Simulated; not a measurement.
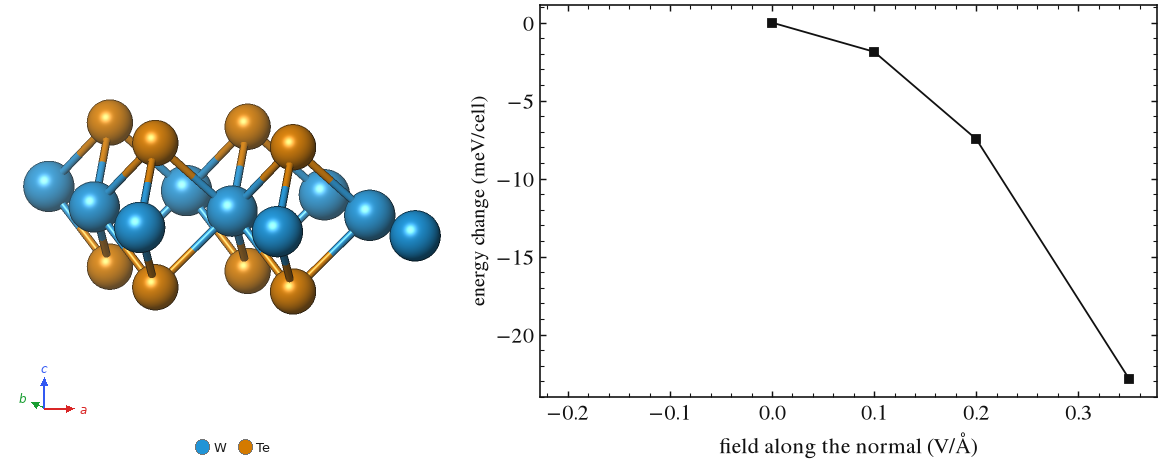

The plot gives the computed energy change against field along the normal for Te₂W (a slab or sheet, periodic in two directions). The slab (repeated in the plane, vacuum cut away) is drawn beside the plot.

Starting cell:
```xyz
3
Lattice="3.5101 0.0000 0.0000 -1.7550 3.0398 0.0000 0.0000 0.0000 32.0000" Properties=species:S:1:pos:R:3 pbc="T T T"
W     0.0000    0.0000   16.0000
Te    0.0000    2.0266   17.8239
Te    0.0000    2.0266   14.1761
```

How it was computed, with an electronic-structure code: a free-standing sheet in an external electric field along +c, atoms held, the sheet is isolated along c, plane waves with PAW datasets, Γ-centred k mesh. Level: PBE with D3(BJ), no spin polarisation.

- wave cutoff: 420 eV
- k mesh: 12×12×1
- occupations: Gaussian
- smearing width: 0.02 eV
- cell kind: slab
- boundary: isolated

The point at field along the normal −0.20 V/Å is left out of the plot. What does the calculation give there?

```tsv
field along the normal (V/Å)	energy change (meV/cell)
-0.20	-7.47
```

Timing: 4 timed runs behind this (PBE+D3(BJ) single point; inputs of 3 atoms) took 20 to 22 s of wall time each, on one thread of Intel Xeon 6975P-C (Granite Rapids). The hosts were shared with other jobs. The program was a development build.
